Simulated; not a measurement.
The input:

```
crystal:
  lattice:
    - [0.0, 2.5719519658, 2.5719519658]
    - [2.5719519658, 0.0, 2.5719519658]
    - [2.5719519658, 2.5719519658, 0.0]
  atoms:
    - { symbol: Eu, position: [0.5, 0.5, 0.5], spin: 7.43 }
    - { symbol: O, position: [0.0, 0.0, 0.0] }
basis:
  ecutwfc: 420
  ecutrho_ratio: 4
kpoints:
  mp_grid: { grid: [10, 10, 10] }
hamiltonian:
  xc: pbe
  hubbard: { sites: [{ species: Eu, l: f, u_eff: 6.0 }] }
scf:
  occupations: { method: gaussian, width: 0.05 }
  lower_state_search: "off"
output:
  forces: true
  stress: true
  eigenvalues: true
  populations: true
  hubbard: { sites: [{ species: Eu, l: f }] }
  eigenstates:
    nscf_kmesh: { grid: [20, 20, 20] }
    de_dk: true
    e_range: [-2.5, 2.790158416931]
  write_density: true
  write_potential: true
  elf: true
  volumetric_format: npy
magnetization:
  spin_polarized: true
checkpoint:
  read: start.run
  write: ck
  compress: false
  write_wavefunctions: false
  write_every: 100000
```

Command:
```bash
dft run input.yaml --threads 4 --pin off --max-ram 9216MiB --backend cpu --events-out ev --progress --plain --runs-dir out
```

How will the Eu f shell be filled?

Counting eigenvalues over 0.6 as filled, Eu has 7 filled f states (f⁷), 7 up and 0 down; the eigenvalues sum to 7.0.

Spin-orbit coupling is left out, which matters for Eu. Open shells can settle in several states, and this one need not be the lowest.

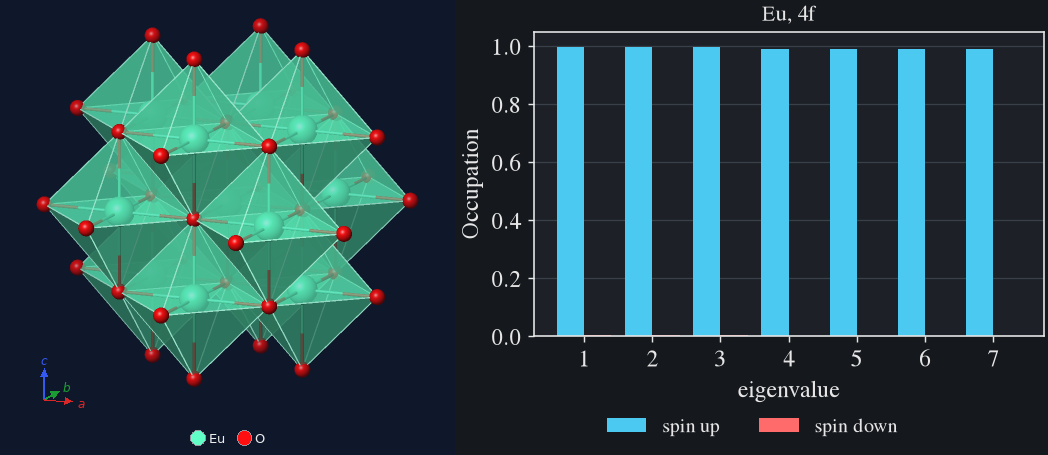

Eigenvalues of the local occupation matrix of the f shell (Löwdin-orthogonalised atomic projectors). The structure is drawn too.

Cost: the PBE+U single point behind this (2 atoms in its input) took 5.8 s on 4 threads of Intel Xeon Platinum 8259CL (Skylake/Cascade Lake), with a peak memory of 0.59 GiB. The host was shared, so the time is rough. The program was a development build.
